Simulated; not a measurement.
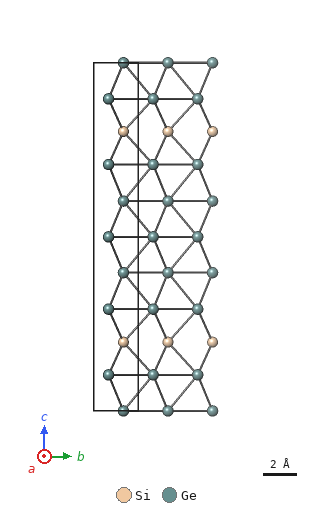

This is the input geometry for a relaxation of crystalline SiGe4 (a generated structure, set up in P-6m2). Style: ball-and-stick. Shown: the cell of the calculation, repeated 1 × 3 × 1 with one cell outlined, along the a axis.

The calculation used DFT PBE, scalar-relativistic, plane waves, PAW.

Input file:
```yaml
crystal:
  lattice:
    - [3.1688936448, 0.0, 0.0]
    - [-1.5844468224, 2.7443423983, 0.0]
    - [0.0, 0.0, 21.4421717413]
  atoms:
    - { symbol: Si, position: [0.3333333333, 0.6666666667, 0.8025103175] }
    - { symbol: Si, position: [0.3333333333, 0.6666666667, 0.1974896825] }
    - { symbol: Ge, position: [0.3333333333, 0.6666666667, 0.6028162149] }
    - { symbol: Ge, position: [0.3333333333, 0.6666666667, 0.0] }
    - { symbol: Ge, position: [0.3333333333, 0.6666666667, 0.3971837851] }
    - { symbol: Ge, position: [0.6666666667, 0.3333333333, 0.7077043918] }
    - { symbol: Ge, position: [0.6666666667, 0.3333333333, 0.8963898209] }
    - { symbol: Ge, position: [0.6666666667, 0.3333333333, 0.1036101791] }
    - { symbol: Ge, position: [0.6666666667, 0.3333333333, 0.2922956082] }
    - { symbol: Ge, position: [0.6666666667, 0.3333333333, 0.5] }
basis:
  ecutwfc: 420
kpoints:
  mp_grid: { grid: [12, 12, 2] }
hamiltonian:
  xc: pbe
scf:
  occupations: { method: gaussian, width: 0.1 }
output:
  forces: true
  stress: true
  eigenvalues: true
  write_density: true
  write_potential: true
  elf: true
  volumetric_format: npy
relax:
  adjacent_minimum: "off"
  f_tol: 0.01
  max_steps: 80
  cell: { stress_tol: 0.05 }
```

Command:
```bash
dft run input.yaml --threads 1 --pin off --max-ram 2560MiB --backend cpu --events-out ev --progress --plain --runs-dir out
```

Q: Predict the outcome.

A: After 13 accepted moves (16 points after the start) the energy has fallen by 39.8 meV per atom. The largest force component goes from 0.24 to 0.0036 eV/Å. The pressure goes from 0.36 to 0.01 GPa. The line search rejected the trial step at point 7 of the run, counted from 0. The SCF was repeated twice at an unchanged geometry on a basis and grid sized afresh for the cell, which shifted the energy by 0.6 meV per atom at most. The largest moves relative to the cell, 0.043 Å, are those of Ge3 and Ge5. Ge3 goes along −c. Largest moves by element: Ge 0.043 Å, Si 0.039 Å. The volume changes by −1.2 %, with a = b 3.169 → 2.997 Å (−5.4 %), c 21.442 → 23.694 Å (+10.5 %). Some distances before and after: Ge10–Ge10 3.169 → 2.997 Å, Ge3–Ge6 2.899 → 3.053 Å, Ge4–Ge7 2.878 → 3.030 Å, Si1–Ge7 2.720 → 2.824 Å. Among the angles between lasting bonds that change: Ge8–Si2–Ge9 95.7° → 104.3°, Ge3–Ge10–Ge5 100.6° → 108.3°, Ge8–Si2–Ge8 71.3° → 64.1°. The space group stays P-6m2 (No. 187). Cost: 13 min on 1 thread of Intel(R) Xeon(R) Processor @ 2.70GHz, with other jobs on the host, peak memory 0.69 GiB.

History of the run:

| step | E − E(0), meV/atom | largest force component, eV/Å | pressure, GPa | volume, Å³/atom | note |
| --- | --- | --- | --- | --- | --- |
| 0 | 0.00 | 0.2416 | 0.36 | 18.647 |  |
| 1 | -3.67 | 0.0797 | -0.66 | 19.028 |  |
| 2 | -4.04 | 0.0732 | 0.70 | 18.692 |  |
| 3 | -4.57 | 0.0061 | 0.02 | 18.849 |  |
| 4 | -4.75 | 0.0145 | -0.10 | 18.862 |  |
| 5 | -10.72 | 0.1465 | -0.11 | 18.805 |  |
| 6 | -29.37 | 0.3857 | -0.13 | 18.576 |  |
| 7 | -26.64 | 0.2657 | 0.66 | 18.227 | rejected |
| 8 | -36.96 | 0.0681 | -0.43 | 18.536 |  |
| 9 | -38.95 | 0.0378 | 0.07 | 18.380 |  |
| 10 | -38.99 | 0.0333 | 0.04 | 18.388 |  |
| 11 | -39.15 | 0.0109 | 0.00 | 18.404 |  |
| 12 | -39.16 | 0.0057 | -0.02 | 18.407 |  |
| 13 | -39.16 | 0.0018 | 0.00 | 18.401 |  |
| 14 | -39.77 | 0.0018 | 0.10 | 18.401 | same geometry, new basis |
| 15 | -39.80 | 0.0036 | 0.01 | 18.425 |  |
| 16 | -39.80 | 0.0036 | 0.01 | 18.425 | same geometry, new basis |

The structure at the end:

```xyz
10
Lattice="2.9965 0.0000 0.0000 -1.4983 2.5951 0.0000 0.0000 0.0000 23.6944" Properties=species:S:1:pos:R:3 pbc="T T T"
Si    0.0000    1.7300   18.9759
Si    0.0000    1.7300    4.7186
Ge    0.0000    1.7300   14.2401
Ge    0.0000    1.7300   23.6944
Ge    0.0000    1.7300    9.4544
Ge    1.4983    0.8650   16.7561
Ge    1.4983    0.8650   21.2075
Ge    1.4983    0.8650    2.4870
Ge    1.4983    0.8650    6.9384
Ge    1.4983    0.8650   11.8472
```

After the run, drawn alike:

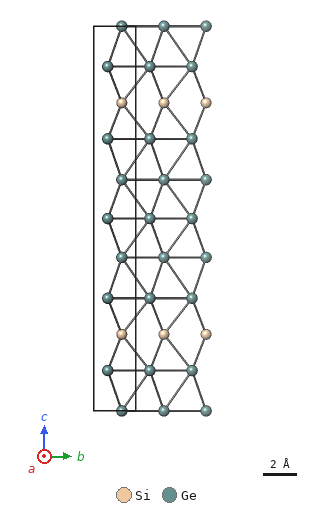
